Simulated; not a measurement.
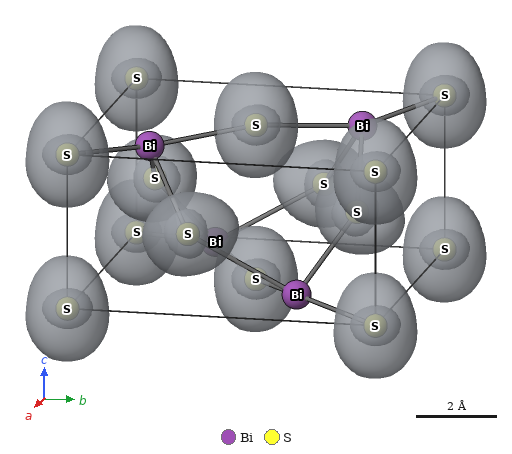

The picture shows: Bi$_{2}$S$_{3}$. Isosurface of the ELF at 0.75 (grey), seen slightly off an axis. Only the valence region is drawn (cores and ρ < 0.01 e/Å³ removed). Sticks mark near contacts.

Space group P-42₁m; a generated structure, not necessarily the stable one.

Theory: DFT PBE, scalar-relativistic, plane waves, PAW.

Core electrons are frozen (PAW), and the valence fields are smoothed inside the atomic spheres.

Q: Identify the bonds, lone pairs and shells in this picture.

A: The surface consists of six regions wrapped around S (the valence shell of each), counted in one cell of 10 atoms. Regions shared between cells count once. Profiles from the grid: Bi–S (2.61 Å): the ELF peaks at about 0.85 in the valence shell of S, 0.8 Å from its nucleus, and is about 0.45 at the midpoint. Bi–S (2.76 Å): the ELF peaks at about 0.85 in the valence shell of S, 0.8 Å from its nucleus, and drops to about 0.30 between the two atoms.

Run time: the PBE single point behind this (10 atoms in its input) took 7.3 min of wall time on one thread of Arm Neoverse V1, with a peak memory of 1.4 GiB. The host was shared, so the time is rough. The program was a development build.
